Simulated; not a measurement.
System: Bi.

```
CELL_PARAMETERS angstrom
3.55181 0.00000 0.00000
-1.77591 3.07596 0.00000
0.00000 0.00000 11.90872
ATOMIC_POSITIONS crystal
Bi 0.00000 0.00000 0.00000
Bi 0.00000 0.00000 0.50000
Bi 0.33333 0.66667 0.25000
Bi 0.66667 0.33333 0.75000
```

Space group P6₃/mmc; set up as Bi, dhcp; a generated structure, not necessarily the stable one; changed on purpose from its base cell (volume × 1.04); computed pressure about −2 GPa in this cell.

Level of theory: DFT, r2SCAN, plane waves (500 eV) with PAW, scalar-relativistic.

Q: What can the converged valence pseudo-density and electron localisation function tell about the bonding?

A: Bi–Bi (3.55 Å): ρ is about 0.12 e/Å³ halfway; the ELF is about 0.25 at the midpoint: no shared electron pair shows on this line.

Q: Metal or insulator at this level of theory?

A: It has no gap at the Fermi level at this level of theory.

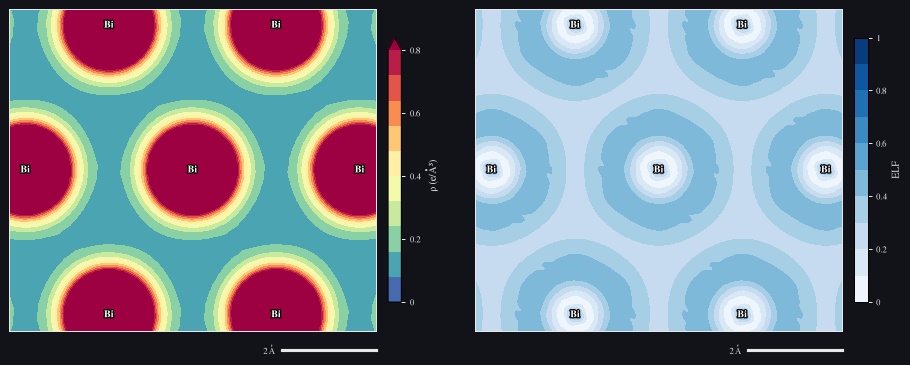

Computed valence pseudo-density and electron localisation function on the (001) plane of the conventional cell, in this order. 

The density is the valence pseudo-density of a PAW calculation; it isn't the true density close to the nuclei.

Run time: the r2SCAN equation of state behind this (4 atoms in its input) took 37 s of wall time on one thread of Intel Xeon Platinum 8259CL (Skylake/Cascade Lake). Command: `dft run input.yaml --threads 1 --pin off --max-ram 3584MiB --backend cpu --events-out ev --progress --plain --runs-dir out`. The host was shared, so the time is rough. The program was a development build.
